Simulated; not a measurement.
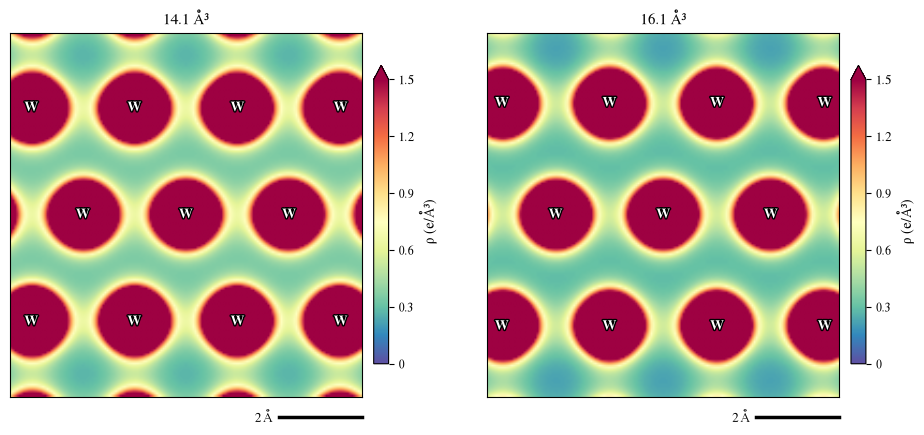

W. The valence charge density (pseudo) of cells scaled evenly to different volumes (given per atom above each panel), on the (110) plane of each (indices in the axes of the cell below), at one length scale and on one colour scale.

A generated structure, not necessarily the stable one.

The calculation used an electronic-structure code, DFT, PBEsol, plane waves (420 eV) with PAW, scalar-relativistic.

Core electrons are frozen (PAW), and the valence fields are smoothed inside the atomic spheres.

The largest cell:

```
W
1.0
     4.64159    0.00000    0.00000
    -2.32080    4.01974    0.00000
     0.00000    0.00000    2.58334
W
3
Direct
  0.00000 0.00000 0.00000
  0.33333 0.66667 0.50000
  0.66667 0.33333 0.50000
```

| volume (Å³/atom) | W–W contact in the plane (Å) | ρ at its midpoint (e/Å³) | 
| --- | --- | --- |
| 14.14 | 2.476 | 0.648 | 
| 15.42 | 2.548 | ? | 
| 16.07 | 2.583 | 0.557 | 

**What values belong in the row with question marks?**

Over the known rows ln ρ falls by 1.41 per Å of W–W distance (the line through the two), which gives 0.585 e/Å³ at 2.548 Å; the calculation gives 0.582 e/Å³.

Cost: 3 timed runs behind this (inputs of 3 atoms) needed 3.2 to 4.4 s of wall time each, on 2 threads of Intel Xeon Platinum 8488C (Sapphire Rapids). The hosts were shared, and the program was a development build.
